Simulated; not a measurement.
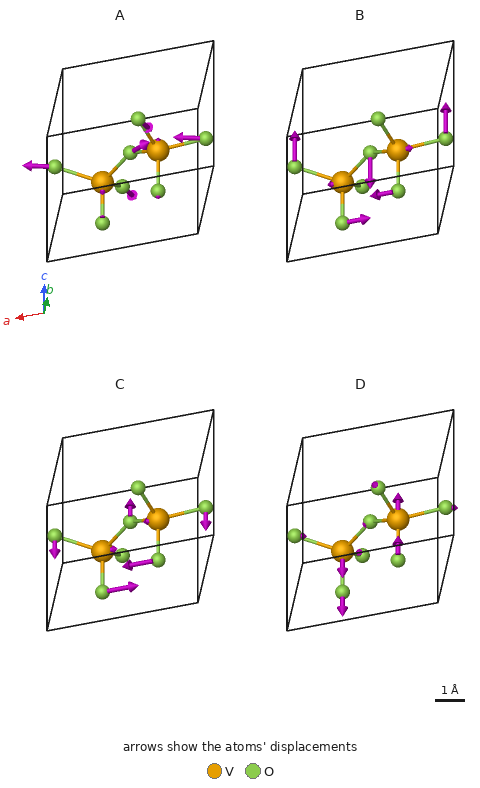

Four optical modes of solid V₂O₅ (a generated structure) at the zone centre, in no order (one member of each degenerate set). Displacements are drawn as purple arrows; their common scale and sign are arbitrary. A ball-and-stick model of the cell of the calculation, seen from a free direction.

Theory: DFT PBE, scalar-relativistic, plane waves, PAW. (plane-wave cutoff 420 eV; k-point mesh 6 × 6 × 6; occupations fixed; no spin polarisation)

Frequencies are those without the non-analytic (LO–TO) term.

> Order them from the lowest to the highest frequency (imaginary ones first).

C (105 cm⁻¹), D (185 cm⁻¹), B (354 cm⁻¹), A (901 cm⁻¹). C, E₂: Atoms of one kind move against one another, with no net shift of any sublattice; the O–V bond lengths don't change to first order, so for these it is a bending, tilting or sliding motion; the kinetic energy is shared as O 90 %, V 10 %. D, B₁: Atoms of one kind move against one another, with no net shift of any sublattice; it mainly bends the O–V bonds; the kinetic energy is shared as V 72 %, O 28 %. B, E₂: Atoms of one kind move against one another, with no net shift of any sublattice; it mainly bends the O–V bonds; the kinetic energy is shared as O 90 %, V 10 %. A, B₁: Atoms of one kind move against one another, with no net shift of any sublattice; of the bonds it mainly stretches O–V, some lengthening while others shorten; the kinetic energy is shared as O 93 %, V 7 %.

Time and hardware: the PBE phonon run behind this took 26 min of wall time on one thread of Arm Neoverse V2, with a peak memory of 2 GiB. Command: `dft run input.yaml --threads 1 --pin off --max-ram 2560MiB --backend cpu --events-out ev --progress --plain --runs-dir out`. The host was shared, and the program was a development build.
